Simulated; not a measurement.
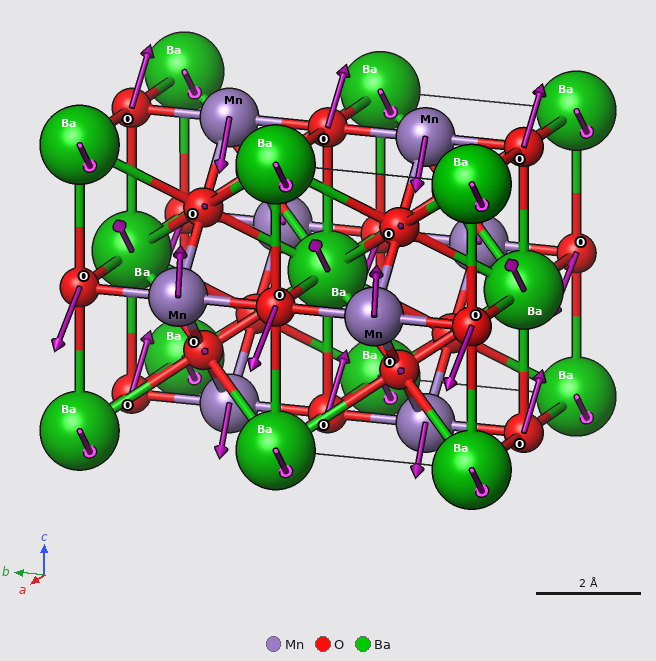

A relaxation of crystalline BaMnO3 (a generated structure, set up in Pm-3m). The starting structure is drawn; purple arrows show the displacements (the part carried along by the change of the cell is left out), 20 times their true length.

A ball-and-stick model of the cell of the calculation, repeated 1 × 2 × 1 with one cell outlined, seen slightly off an axis.

The start is a swapped structure.

Computed with DFT, PAW plane waves, r2SCAN+U. (plane-wave cutoff 500 eV; k-point mesh 4 × 6 × 4; occupations fermi dirac; smearing width 0.052 eV; collinear spin; U = 3.21 eV on Mn d; U = 4.53 eV on O p; cell and atoms relaxed; at most 60 steps)

Q: What happened in the run?

A: The largest move relative to the cell is that of an O atom, 0.079 Å roughly along [1 0 −1]. Largest moves by element: O 0.079 Å, Mn 0.062 Å, Ba 0.061 Å. Cell: a = c 5.740 → 5.722 Å (−0.3 %), b 4.059 → 3.970 Å (−2.2 %), β 90.0° → 89.9°. Volume −2.8 %. Among the contacts that change: Ba–Mn 3.518 → 3.407 Å, Ba–O 2.868 → 2.789 Å, Mn–O 2.033 → 1.957 Å, Mn–O 2.030 → 2.084 Å. Among the angles between lasting bonds that change: Mn–O–Mn 179.4° → 172.2°, O–Mn–O 179.4° → 172.2°, O–Mn–O 90.6° → 86.1°. The space group (tolerance 0.01 Å) goes from P1 (No. 1) to Cmmm (No. 65). Over 6 accepted moves (7 points after the start) the energy falls by 26.3 meV per atom. Largest force component: 1.8 eV/Å at the start, 0.0033 eV/Å at the end. The pressure goes from −3.06 to 0.00 GPa. The SCF was repeated once at an unchanged geometry on a basis and grid sized afresh for the cell, which shifted the energy by 0.2 meV per atom at most. The program noted that the start was displaced slightly to test its symmetry.

The run behind this (10 atoms in its input) took 10 min (wall time) on 2 threads of Intel Xeon 6975P-C (Granite Rapids), with a peak memory of 1.4 GiB. Command: `dft run input.yaml --threads 2 --pin off --max-ram 4096MiB --backend cpu --events-out ev --progress --plain --runs-dir out`. The host was shared, and the program was a development build.
